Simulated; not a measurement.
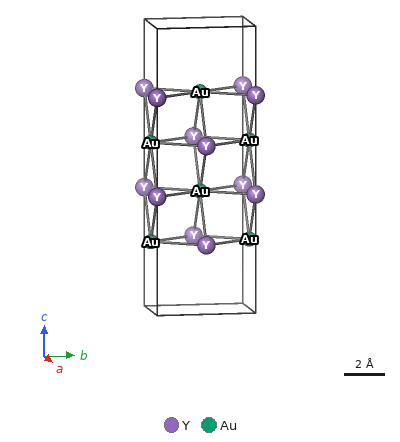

The structure as given in the input (ball-and-stick view of the cell of the calculation, with the vacuum cut short, seen slightly off an axis).

# Single-point calculation of YAu (part 1 of 2)

System: YAu (slab, 8 atoms in the cell).
Method: DFT PBEsol, scalar-relativistic, plane waves, PAW, no spin polarisation.

It belongs to a series of runs on one base structure; here: ramp position: 0.707. Figures and captions count atoms from 1; the log counts them from 0 in places.

### Input
```yaml
crystal:
  lattice:
    - [3.5496977691, 0.0, 0.0]
    - [0.0, 5.0200307274, 0.0]
    - [0.0, 0.0, 22.5300460911]
  atoms:
    - { symbol: "Y", position: [0.0, 0.5, 0.3328887997] }
    - { symbol: Au, position: [0.5, 0.0, 0.3328887997] }
    - { symbol: "Y", position: [0.0, 0.0, 0.4442962666] }
    - { symbol: Au, position: [0.5, 0.5, 0.4442962666] }
    - { symbol: "Y", position: [0.0, 0.5, 0.5557037334] }
    - { symbol: Au, position: [0.5, 0.0, 0.5557037334] }
    - { symbol: "Y", position: [0.0, 0.0, 0.6671112003] }
    - { symbol: Au, position: [0.5, 0.5, 0.6671112003] }
basis:
  ecutwfc: 420
kpoints:
  mp_grid: { grid: [10, 7, 1] }
hamiltonian:
  xc: pbesol
scf:
  occupations: { method: gaussian, width: 0.1 }
  max_iter: 78
output:
  forces: true
  stress: true
  eigenvalues: true
efield:
  axis: 3
  dipole_correction: true
  ramp_width: 0.04
  ramp_position: 0.707
```

Hardware: 2 threads of Arm Neoverse V1, 24 GiB of memory available, shared host.

Launch command:
```bash
dft run input.yaml --threads 2 --pin off --max-ram 5632MiB --backend cpu --events-out ev --progress --plain --runs-dir out
```

### The program's output
```
Engine: dft, aarch64-unknown-linux-gnu
Pseudopotentials: kind: paw
Pseudopotential: Y, paw, valence charge 11, recommended cutoff 420 eV (normal), Y.paw
Pseudopotential: Au, paw, valence charge 19, recommended cutoff 420 eV (normal), Au.paw
Functional definition: PBEsol
  exchange = pbesol_x
  correlation = pbesol_c
Crystal: 8 atoms, lattice volume = 401.476 Å³
Basis set: ecut = 420 eV, 7873 PW (Γ), exchange–correlation on 48×72×320 points (8 copies of the dense FFT grid, shifted against one another)
Bands: 72, of which v1, the nominal top of the filled ones, is band 60 counted from 1 (59 counted from 0)
Symmetry: 4 space group operations
k-points: 24 of 70
Non-local potential: Y, projectors of the file, l = 0: 3, l = 1: 2, l = 2: 2, l = 3: 1
Non-local potential: Au, projectors of the file, l = 0: 3, l = 1: 2, l = 2: 2, l = 3: 1
PAW form: soft (Blöchl's): semilocal exchange-correlation on the pseudo side does not see the compensation charge
PAW frozen core: Y, regenerated for the run's functional, and the local potential with it (the file was generated under x = pbe(κ = 0.804, μ = 0.2195149727645171), c = pbe(β = 0.06672455060314922))
PAW frozen core: Au, regenerated for the run's functional, and the local potential with it (the file was generated under x = pbe(κ = 0.804, μ = 0.2195149727645171), c = pbe(β = 0.06672455060314922))
PAW one-centre angular grid: Y, 590 points (default); XC on 64 Gauss nodes
PAW one-centre angular grid: Au, 590 points (default); XC on 64 Gauss nodes
Initial density: superposition of atomic densities (neutral atoms: chi_scale 0, normalization atom), corrected by the library's trained network
Initial wavefunctions: pseudopotential atomic-orbital guess
Functional: x = pbesol(κ = 0.804, μ = 0.12345679012345678), c = pbesol(β = 0.046)
SCF iter   1: F=—  HF=-67822.589928 eV  |F-HF|=—  |Δ(HF+E_count)|=         —  Δρ=3.90e-1  dr2=1.57e4  ethr=1.77e-3  p=12.594 e·Å  D=5.68e0 V/Å  ΔV_dip=-127.89 eV  dr2_dipole=8.44e3  V_vac-E_F(+/−)=-33.19/98.62 eV  ⟨swp⟩=48.5  Hψ=35556  notcnv=0  defer=74
efield: sawtooth ramp at fractional position 0.7070 (set: `efield.ramp_position`, or a place that a band, a saddle search or an elastic batch's reference lends), width 0.0400; the density the first Hamiltonian is built on has a dipole p = 12.594 e·Å; the dipole correction subtracts the counter field D = 5.68e0 V/Å, which shifts the + side's vacuum level by -127.89 eV against the − side's; the planar-averaged density in the ramp window peaks in size at 1.4e0 e/Å³
preconditioner: auto → LDOS  [metal: Δε(μ)=0.002 eV  Ē_g=11.787 eV  σ=0.100 eV  W_gap=0.01  n_scr=70 (ndim 8)  ℏωp=14.3 eV  f_vac=0.494  D(μ)=25.24/eV (n_scr^D=266)  β→1.0]
SCF iter   2: F=—  HF=-69091.326112 eV  |F-HF|=—  |Δ(HF+E_count)|=    1.27e3  Δρ=9.16e-1  dr2=2.10e4  ethr=1.77e-3  p=4.774 e·Å  D=2.15e0 V/Å  ΔV_dip=-48.48 eV  dr2_dipole=6.71e3  V_vac-E_F(+/−)=-3.65/49.89 eV  ⟨swp⟩=37.2  Hψ=56724  notcnv=0  defer=151
preconditioner: auto → Resta (q_TF=auto, 2.231 Å⁻¹)  ε∞=1.9  [insulator: Δε(μ)=0.363 eV  Ē_g=11.095 eV  σ=0.100 eV  W_gap=0.99  n_scr=70 (ndim 8)  ℏωp=10.7 eV  f_vac=0.543  D(μ)=0.04/eV (n_scr^D=0)  ε∞_Penn≈1.9  vacuum switching on, ρ_ref=8.9e-3 e/Å³  β→0.5]
SCF iter   3: F=—  HF=-68782.789567 eV  |F-HF|=—  |Δ(HF+E_count)|=    3.09e2  Δρ=7.38e-1  dr2=2.46e4  ethr=1.77e-3  p=2.068 e·Å  D=9.32e-1 V/Å  ΔV_dip=-21.00 eV  dr2_dipole=1.05e4  V_vac-E_F(+/−)=17.93/44.95 eV  ⟨swp⟩=16.7  Hψ=15670  notcnv=0  defer=237
SCF iter   4: F=—  HF=-67455.379675 eV  |F-HF|=—  |Δ(HF+E_count)|=    1.33e3  Δρ=2.94e-1  dr2=7.05e2  ethr=1.77e-3  p=7.481 e·Å  D=3.37e0 V/Å  ΔV_dip=-75.97 eV  dr2_dipole=2.93e0  V_vac-E_F(+/−)=-14.81/66.43 eV  ⟨swp⟩=25.0  Hψ=26946  notcnv=0  defer=199
SCF iter   5: F=—  HF=-67304.225065 eV  |F-HF|=—  |Δ(HF+E_count)|=    1.51e2  Δρ=2.08e-1  dr2=2.49e3  ethr=1.77e-3  p=5.918 e·Å  D=2.67e0 V/Å  ΔV_dip=-60.09 eV  dr2_dipole=5.63e2  V_vac-E_F(+/−)=-6.64/59.28 eV  ⟨swp⟩=18.1  Hψ=16890  notcnv=0  defer=162  recentre
SCF iter   6: F=—  HF=-67266.643002 eV  |F-HF|=—  |Δ(HF+E_count)|=    3.76e1  Δρ=1.16e-1  dr2=4.33e2  ethr=1.77e-3  p=6.297 e·Å  D=2.84e0 V/Å  ΔV_dip=-63.94 eV  dr2_dipole=2.03e1  V_vac-E_F(+/−)=-8.61/61.03 eV  ⟨swp⟩=12.6  Hψ=8969  notcnv=0  defer=132
SCF iter   7: F=—  HF=-67258.554279 eV  |F-HF|=—  |Δ(HF+E_count)|=    8.09e0  Δρ=1.33e-1  dr2=6.62e2  ethr=1.77e-3  p=5.456 e·Å  D=2.46e0 V/Å  ΔV_dip=-55.41 eV  dr2_dipole=1.24e2  V_vac-E_F(+/−)=-7.14/53.99 eV  ⟨swp⟩=15.8  Hψ=12583  notcnv=0  defer=135
SCF iter   8: F=—  HF=-67234.670381 eV  |F-HF|=—  |Δ(HF+E_count)|=    2.39e1  Δρ=8.59e-2  dr2=1.43e2  ethr=1.77e-3  p=6.030 e·Å  D=2.72e0 V/Å  ΔV_dip=-61.23 eV  dr2_dipole=6.56e-1  V_vac-E_F(+/−)=-12.45/54.31 eV  ⟨swp⟩=17.2  Hψ=13529  notcnv=0  defer=164
SCF iter   9: F=—  HF=-67214.530125 eV  |F-HF|=—  |Δ(HF+E_count)|=    2.01e1  Δρ=4.75e-2  dr2=2.89e1  ethr=1.77e-3  p=5.015 e·Å  D=2.26e0 V/Å  ΔV_dip=-50.93 eV  dr2_dipole=1.38e1  V_vac-E_F(+/−)=-14.95/41.32 eV  ⟨swp⟩=14.1  Hψ=9631  notcnv=0  defer=135
SCF iter  10: F=—  HF=-67214.160850 eV  |F-HF|=—  |Δ(HF+E_count)|=   3.69e-1  Δρ=5.47e-2  dr2=5.94e1  ethr=1.77e-3  p=4.081 e·Å  D=1.84e0 V/Å  ΔV_dip=-41.44 eV  dr2_dipole=2.08e0  V_vac-E_F(+/−)=-14.59/32.35 eV  ⟨swp⟩=10.7  Hψ=6250  notcnv=0  defer=122
SCF iter  11: F=—  HF=-67211.365557 eV  |F-HF|=—  |Δ(HF+E_count)|=    2.80e0  Δρ=3.51e-2  dr2=9.74e1  ethr=1.77e-3  p=3.895 e·Å  D=1.76e0 V/Å  ΔV_dip=-39.56 eV  dr2_dipole=5.20e1  V_vac-E_F(+/−)=-15.47/29.81 eV  ⟨swp⟩=13.5  Hψ=8444  notcnv=0  defer=128  recentre
SCF iter  12: F=—  HF=-67209.450853 eV  |F-HF|=—  |Δ(HF+E_count)|=    1.91e0  Δρ=3.15e-2  dr2=1.63e1  ethr=1.77e-3  p=3.575 e·Å  D=1.61e0 V/Å  ΔV_dip=-36.30 eV  dr2_dipole=6.99e-1  V_vac-E_F(+/−)=-13.93/28.24 eV  ⟨swp⟩=11.2  Hψ=6295  notcnv=0  defer=102
SCF iter  13: F=—  HF=-67206.845817 eV  |F-HF|=—  |Δ(HF+E_count)|=    2.61e0  Δρ=1.04e-2  dr2=1.52e0  ethr=1.77e-3  p=3.267 e·Å  D=1.47e0 V/Å  ΔV_dip=-33.17 eV  dr2_dipole=6.21e-2  V_vac-E_F(+/−)=-13.59/25.52 eV  ⟨swp⟩=9.4  Hψ=5051  notcnv=0  defer=89
SCF iter  14: F=—  HF=-67206.616044 eV  |F-HF|=—  |Δ(HF+E_count)|=   2.30e-1  Δρ=5.50e-3  dr2=1.92e-1  ethr=1.27e-3  p=3.082 e·Å  D=1.39e0 V/Å  ΔV_dip=-31.30 eV  dr2_dipole=1.44e-3  V_vac-E_F(+/−)=-13.62/23.60 eV  ⟨swp⟩=8.0  Hψ=4293  notcnv=0  defer=76
SCF iter  15: F=—  HF=-67206.604185 eV  |F-HF|=—  |Δ(HF+E_count)|=   1.19e-2  Δρ=2.79e-3  dr2=1.31e-1  ethr=1.60e-4  p=3.097 e·Å  D=1.40e0 V/Å  ΔV_dip=-31.45 eV  dr2_dipole=1.48e-2  V_vac-E_F(+/−)=-13.60/23.83 eV  ⟨swp⟩=4.9  Hψ=3839  notcnv=0  defer=62
SCF iter  16: F=—  HF=-67206.589148 eV  |F-HF|=—  |Δ(HF+E_count)|=   1.50e-2  Δρ=1.33e-3  dr2=3.90e-2  ethr=1.09e-4  p=3.083 e·Å  D=1.39e0 V/Å  ΔV_dip=-31.31 eV  dr2_dipole=8.06e-3  V_vac-E_F(+/−)=-13.63/23.66 eV  ⟨swp⟩=2.8  Hψ=2444  notcnv=0  defer=55
SCF iter  17: F=—  HF=-67206.587225 eV  |F-HF|=—  |Δ(HF+E_count)|=   1.92e-3  Δρ=5.47e-4  dr2=2.40e-3  ethr=3.25e-5  p=3.065 e·Å  D=1.38e0 V/Å  ΔV_dip=-31.13 eV  dr2_dipole=3.28e-4  V_vac-E_F(+/−)=-13.62/23.49 eV  ⟨swp⟩=2.4  Hψ=2606  notcnv=0  defer=53
SCF iter  18: F=—  HF=-67206.587043 eV  |F-HF|=—  |Δ(HF+E_count)|=   1.82e-4  Δρ=2.90e-4  dr2=3.45e-3  ethr=2.00e-6  p=3.065 e·Å  D=1.38e0 V/Å  ΔV_dip=-31.13 eV  dr2_dipole=1.54e-3  V_vac-E_F(+/−)=-13.62/23.50 eV  ⟨swp⟩=3.7  Hψ=3494  notcnv=0  defer=52
SCF iter  19: F=—  HF=-67206.587334 eV  |F-HF|=—  |Δ(HF+E_count)|=   2.91e-4  Δρ=3.38e-4  dr2=1.74e-2  ethr=2.00e-6  p=3.071 e·Å  D=1.38e0 V/Å  ΔV_dip=-31.18 eV  dr2_dipole=1.03e-2  V_vac-E_F(+/−)=-13.64/23.53 eV  ⟨swp⟩=3.0  Hψ=2240  notcnv=0  defer=52  recentre
SCF iter  20: F=—  HF=-67206.586889 eV  |F-HF|=—  |Δ(HF+E_count)|=   4.44e-4  Δρ=1.13e-4  dr2=6.08e-4  ethr=2.00e-6  p=3.066 e·Å  D=1.38e0 V/Å  ΔV_dip=-31.13 eV  dr2_dipole=2.05e-4  V_vac-E_F(+/−)=-13.62/23.50 eV  ⟨swp⟩=2.3  Hψ=2005  notcnv=0  defer=51
SCF iter  21: F=—  HF=-67206.586882 eV  |F-HF|=—  |Δ(HF+E_count)|=   7.09e-6  Δρ=7.52e-5  dr2=1.75e-4  ethr=5.07e-7  p=3.066 e·Å  D=1.38e0 V/Å  ΔV_dip=-31.14 eV  dr2_dipole=1.25e-5  V_vac-E_F(+/−)=-13.63/23.50 eV  ⟨swp⟩=2.8  Hψ=2414  notcnv=0  defer=52
SCF iter  22: F=—  HF=-67206.586870 eV  |F-HF|=—  |Δ(HF+E_count)|=   1.18e-5  Δρ=3.58e-5  dr2=3.32e-6  ethr=1.46e-7  p=3.066 e·Å  D=1.38e0 V/Å  ΔV_dip=-31.14 eV  dr2_dipole=4.87e-10  V_vac-E_F(+/−)=-13.62/23.50 eV  ⟨swp⟩=2.1  Hψ=2084  notcnv=0  defer=52
SCF iter  23: F=—  HF=-67206.586968 eV  |F-HF|=—  |Δ(HF+E_count)|=   9.78e-5  Δρ=1.40e-5  dr2=3.26e-6  ethr=2.77e-9  p=3.066 e·Å  D=1.38e0 V/Å  ΔV_dip=-31.14 eV  dr2_dipole=5.75e-7  V_vac-E_F(+/−)=-13.62/23.50 eV  ⟨swp⟩=3.9  Hψ=3877  notcnv=0  defer=52
SCF iter  24: F=—  HF=-67206.586968 eV  |F-HF|=—  |Δ(HF+E_count)|=   9.26e-9  Δρ=4.73e-6  dr2=2.24e-7  ethr=2.72e-9  p=3.066 e·Å  D=1.38e0 V/Å  ΔV_dip=-31.13 eV  dr2_dipole=4.69e-8  V_vac-E_F(+/−)=-13.62/23.50 eV  ⟨swp⟩=2.3  Hψ=2167  notcnv=0  defer=52
SCF iter  25: F=—  HF=-67206.586968 eV  |F-HF|=—  |Δ(HF+E_count)|=   4.09e-8  Δρ=2.35e-6  dr2=1.05e-7  ethr=8.33e-11  p=3.066 e·Å  D=1.38e0 V/Å  ΔV_dip=-31.13 eV  dr2_dipole=2.13e-8  V_vac-E_F(+/−)=-13.62/23.50 eV  ⟨swp⟩=32.2  Hψ=14774  notcnv=0
SCF iter  26: F=-67206.586968 eV  HF=-67206.586968 eV  |F-HF|=3.42e-9  |Δ(HF+E_count)|=   2.24e-9  Δρ=1.03e-6  dr2=9.96e-9  ethr=8.33e-11  p=3.066 e·Å  D=1.38e0 V/Å  ΔV_dip=-31.13 eV  dr2_dipole=5.19e-10  V_vac-E_F(+/−)=-13.62/23.50 eV  ⟨swp⟩=5.0  Hψ=5668  notcnv=0
WARN: efield: at this solve's end the planar-averaged density reaches 1.42e0 e/Å³ inside the ramp window [0.6626, 0.7914] (bound 1e-5 e/Å³); the window's nearer edge stands 0.00 Å from this solve's nearest atom along the axis. Its work functions, free energy, forces, stress, dipole, levels and responses can be off, and this figure does not tell by how much. The cell may have no vacuum along `efield.axis`. A short vacuum, a low `basis.ecutwfc` or `basis.ecutrho_ratio` and negative occupations (`scf.occupations.method`) can put density there. See the manual's quickstart, § The vacuum guard
SCF 1 converged in 26 iterations: F = -67206.586968 eV  dr2 = 9.96e-9
  greatest PAW one-centre occupation: 1.001 electrons in one spin orbital (limit 2), on the Au atom at site 3 (counted from 0), in its partial waves of l = 0
```

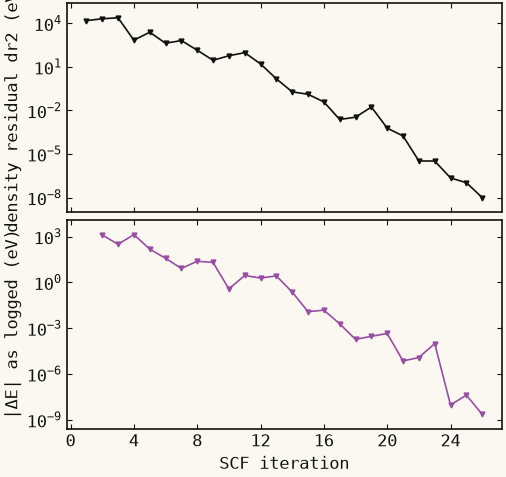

Convergence of the self-consistent field: density residual dr2 and size of the energy change against the SCF iteration. The residual falls unevenly and jumps up by a factor of two or more 3 times on the way down.

Cost: the PBEsol single point behind this (8 atoms in its input) took 3.8 min on 2 threads of Arm Neoverse V1. The machine was shared with other jobs. The program was a development build.
